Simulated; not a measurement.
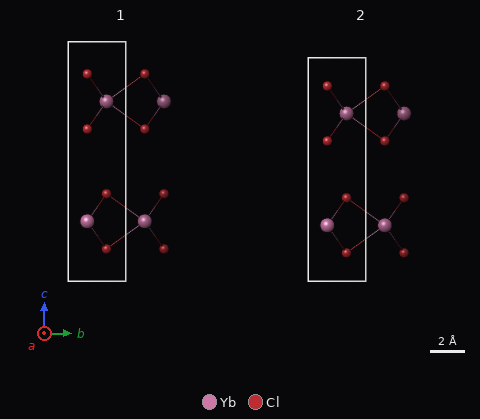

Two geometries of solid YbCl$_{2}$ (a generated structure, set up in P6_3/mmc), drawn at one scale. One is the start of a relaxation, the other its converged end. A ball-and-stick model of the cell of the calculation, repeated 1 × 2 × 1 with one cell outlined, seen along the a axis.

Theory: DFT PBE, scalar-relativistic, plane waves, PAW. (plane-wave cutoff 420 eV; k-point mesh 9 × 9 × 2; occupations gaussian; smearing width 0.02 eV; no spin polarisation; cell and atoms relaxed; force threshold 0.01 eV/Å; at most 80 steps)

Which of the two is the end point?

Structure 1 is the relaxed one. The largest moves relative to the cell, 0.11 Å, are those of Cl atoms. Yb stays in place. The drawn cell changes as follows: a = b 3.919 → 3.915 Å (−0.1 %), c 13.192 → 14.138 Å (+7.2 %); the volume changes by +7.0 %. The space group stays P6_3/mmc (No. 194). After 5 accepted moves (6 points after the start) the energy has fallen by 2.1 meV per atom. Largest force component: 0.0035 eV/Å at the start, under 0.0001 eV/Å at the end. The pressure goes from 0.16 to 0.01 GPa. At 1 point the geometry stayed and the basis and grid were re-selected for the new cell (energy shift of 0.4 meV per atom at most each time).

Limits of the set-up: without a dispersion correction the spacing of layers or molecules that only dispersion holds together is unreliable; 4f states are treated without a Hubbard U.

Cost: the PBE cell relaxation behind this (6 atoms in its input) took 1.8 min of wall time on one thread of Arm Neoverse V1, with a peak memory of 0.49 GiB. The command was `dft run input.yaml --threads 1 --pin off --max-ram 2560MiB --backend cpu --events-out ev --progress --plain --runs-dir out`. The host was shared with other jobs. The program was a development build.
